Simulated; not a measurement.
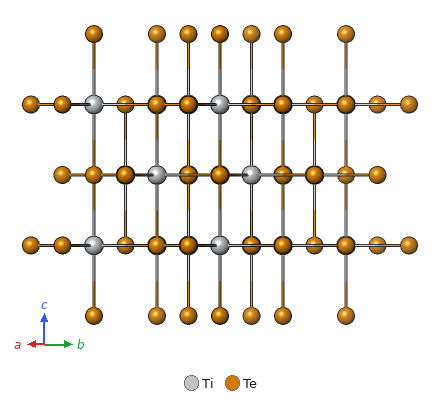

The structure, seen along [210]; the drawing may span several cells.

Given this structure, the end point of a relaxation with DFT, PAW plane waves, pbe+U, spin-orbit; the starting structure was generated, so it need not be a known form of this composition, written in its standard cell:

```cif
data_structure
_symmetry_space_group_name_H-M 'Fm-3m'
_symmetry_Int_Tables_number 225
_cell_length_a 5.9974
_cell_length_b 5.9974
_cell_length_c 5.9974
_cell_angle_alpha 90.000
_cell_angle_beta 90.000
_cell_angle_gamma 90.000
_cell_volume 215.72
loop_
_atom_site_label
_atom_site_type_symbol
_atom_site_symmetry_multiplicity
_atom_site_Wyckoff_symbol
_atom_site_fract_x
_atom_site_fract_y
_atom_site_fract_z
_atom_site_occupancy
Ti1 Ti 4 a 0.00000 0.00000 0.00000 1
Te1 Te 4 b 0.50000 0.00000 0.00000 1
```

> Predict the [210] zone-axis pattern (300 kV, kinematic, B = 0.8 Å²).

The spots form a rectangular net whose two shortest vectors correspond to d = 3.00 Å and 1.34 Å, 90.0° apart. They are 0 0 2 and 2 -4 0. The pattern has symmetry 2mm. The lattice centring (F) removes all reflections that break h + k = 2n, h + l = 2n.

Strongest reflections with d > 0.80 Å, one of each family (|F|² from tabulated Gaussian fits of the electron scattering factors, times a small damping for the curvature of the Ewald sphere):

| hkl | d (Å) | I (strongest = 100) |
| --- | --- | --- |
| 0 0 2 | 2.999 | 100 |
| 0 0 4 | 1.499 | 23 |
| 2 -4 0 | 1.341 | 17 |
| 2 -4 2 | 1.224 | 13 |
| 2 -4 4 | 1.000 | 7 |
| 0 0 6 | 1.000 | 7 |

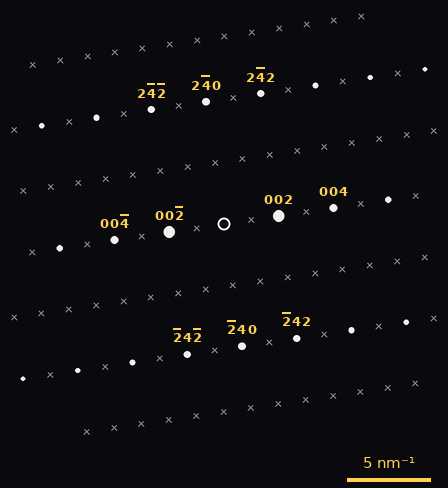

Calculated pattern, seen from the source side with [210] pointing towards the source; crosses mark the places of extinct reflections.

Cost: the run behind this (2 atoms in its input) took 5.3 min on 2 threads of Arm Neoverse V1. Launch command: `dft run input.yaml --threads 2 --pin off --max-ram 3584MiB --backend cpu --events-out ev --progress --plain --runs-dir out`. The host was shared, and the program was a development build.
